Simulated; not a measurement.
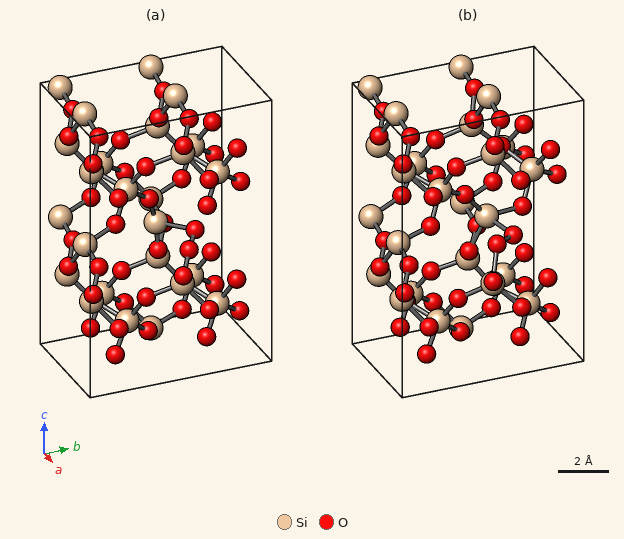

The structure of a defect cell of composition Si₂₄O₄₉ (cell charge −1) before (left) and after (right) a relaxation, at one scale.

Style: ball-and-stick. Shown: the cell of the calculation (origin shifted), slightly off an axis.

The calculation used DFT, PBEsol, PAW, plane waves. Set-up: plane-wave cutoff 420 eV; k-point mesh 1 × 1 × 1; mesh shifted by (0.25, 0.25, 0.25); collinear spin; atoms relaxed in a fixed cell; force threshold 0.03 eV/Å; at most 80 steps.

### Summarise the run.

The energy falls by 16.767 eV per cell of the calculation in 14 geometry steps. Largest force component: 35 eV/Å at the start, 0.024 eV/Å at the end. The largest move is that of a Si atom, 0.80 Å along [2 3 1]. Largest moves by element: Si 0.80 Å, O 0.69 Å. The cell doesn't change. Among the contacts that change: O–O 1.569 → 2.269 Å, O–Si 2.195 → 1.706 Å, O–Si 1.261 → 1.703 Å, Si–Si 3.333 → 2.906 Å. New near contacts form, among them: O–Si (2.20 → 1.71 Å). Bond angles that change, for instance: Si–O–O 167.4° → 116.6°, O–Si–O 158.6° → 116.7°, O–Si–O 82.7° → 98.0°. Cost: 25 s on 1 × NVIDIA GB300 Max-Q with 8 threads of Arm Neoverse-V2, peak memory 1.9 GiB.

Limits of the set-up: the cell is charged, on a uniform background, and energies carry no finite-size correction.
